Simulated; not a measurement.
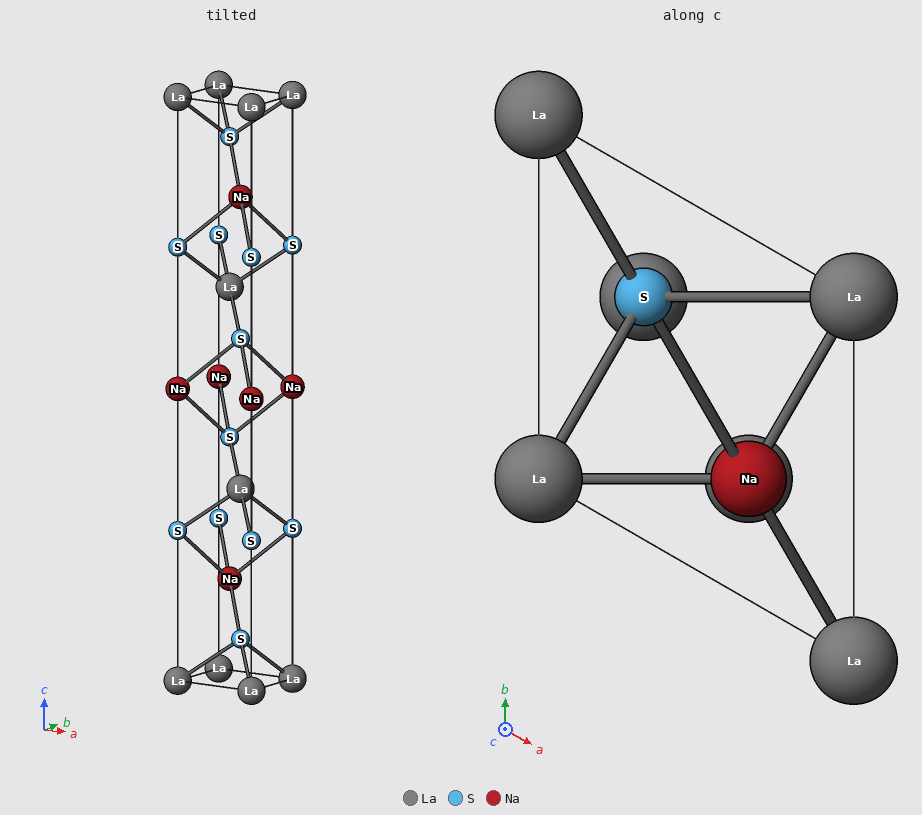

The image is a ball-and-stick drawing of a crystal, viewed slightly off an axis and along the c axis. Lines trace the edges of the conventional unit cell. Cell: a = 4.04 Å, b = 4.04 Å, c = 20.37 Å, α = 90.00°, β = 90.00°, γ = 120.00°.

Where the cell comes from: a generated cell, made by putting these elements into a known structure type (the compound may or may not exist in this form). No relaxation was applied. An electronic-structure calculation with the program was run on it.

Describe the crystal.

Answer. It has the composition NaLaS2. The symmetry is that of R-3m (No. 166), on a rhombohedral (trigonal R) lattice. This arrangement goes by the name α-NaFeO₂ type. The cell comprises 3 formula units: 3 Na, 3 La, 6 S. La bonds to six S in an octahedral arrangement at about 2.8 Å. S bonds to three La and three Na in a distorted octahedral arrangement (about 2.8 Å to La, 3.0 Å to Na). Around each Na lie six S in a distorted octahedral arrangement at about 3.0 Å. With all bonds counted the structure is a three-dimensional framework. Leaving out the bonds to Na, what remains is LaS2 layers parallel to (001).

The numbers come from DFT, PAW plane waves, PBE, using an energy cutoff of 420 eV, k-points about 0.26 Å⁻¹ apart, Gaussian smearing of 0.063 eV, no spin polarisation.

Metal or not?

Answer. A semiconductor at this level, with a gap of 2.58 eV on the k-mesh.

What net charge does each kind of atom have (Bader)?

Answer. Na +0.85 e; La +1.78 e; S -1.32 e.

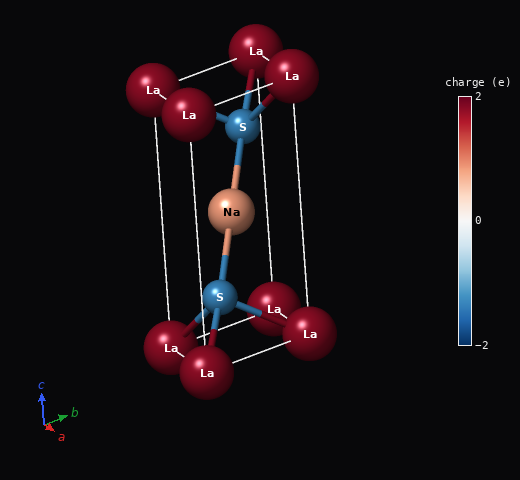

The atoms coloured by those charges. The run's cell of 4 atoms is drawn, so axes and origin can differ from the first picture.

Does this geometry sit at a stationary point of the energy?

Answer. No. The largest force is 0.78 eV/Å, on S. The pressure is 6.5 GPa, so the cell would expand.

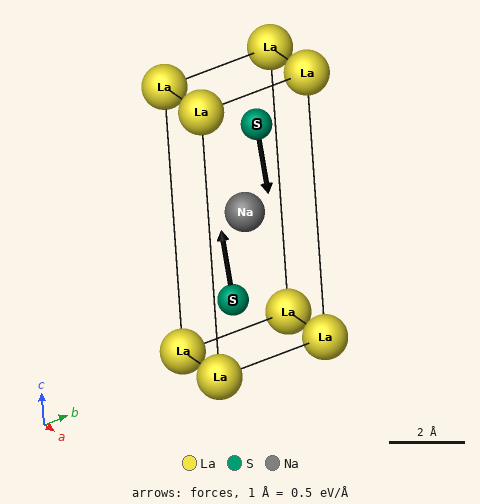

The forces as arrows. The run's cell of 4 atoms is drawn, so axes and origin can differ from the first picture.

The run behind this (4 atoms in its input) took 49 s on one thread (processor not recorded). The program was a development build.
